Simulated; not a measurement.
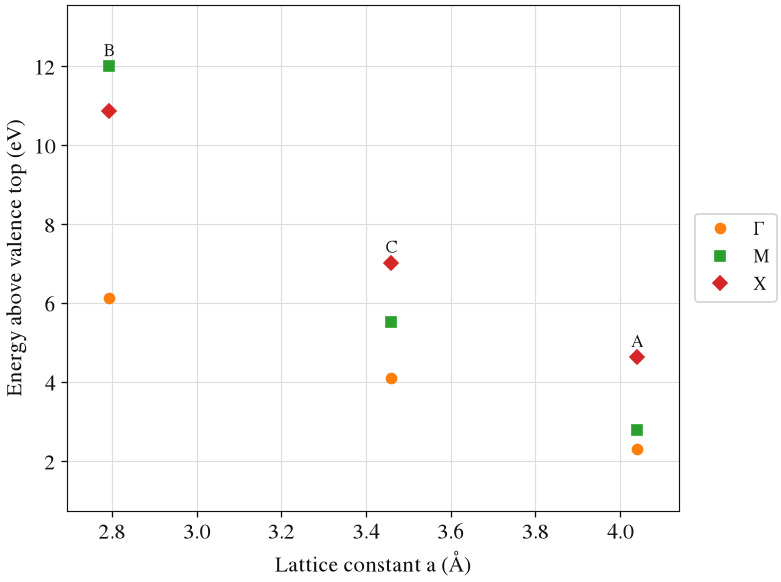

Lowest conduction level at each named k point, counted from the valence-band top at M, for three CsCl-type crystals against the lattice constant, each in a cell relaxed with r2SCAN. All by the program with PBE, without spin-orbit coupling, no moments; potentials: built-in PAW set.

> Which letter is which compound? They are NaF, NaI and NaCl.

A is NaI; B is NaF; C is NaCl.

> How does the value at Γ change from F to I?

NaF 6.13, NaCl 4.10 and NaI 2.30 eV: it falls at each step to the heavier element.

> With the valence top at M, which of these have their lowest conduction level there too?

Not one of them; NaF has it at Γ, NaCl has it at Γ and NaI has it at Γ.

| compound | a (Å) | k mesh | Γ (eV) | M (eV) | X (eV) |
| --- | --- | --- | --- | --- | --- |
| NaF | 2.793 | 10×10×10 | 6.13 | 12.01 | 10.88 |
| NaCl | 3.460 | 8×8×8 | 4.10 | 5.52 | 7.03 |
| NaI | 4.041 | 6×6×6 | 2.30 | 2.79 | 4.64 |

LDA, GGA and most meta-GGA functionals understate gaps. The usual form of NaF is rocksalt. The usual form of NaCl is rocksalt. NaI: spin-orbit coupling is left out, which matters for I. The usual form of NaI is rocksalt.

Cost: 3 timed runs behind this (PBE band structure; inputs of 2 atoms) took 0.94 to 6.9 s of wall time each, on 2 to 4 threads of AMD EPYC 7R43 (Zen 3) or Intel Xeon at 2.5 GHz (Skylake/Cascade Lake), where recorded. Some hosts were shared, and the program was a development build.
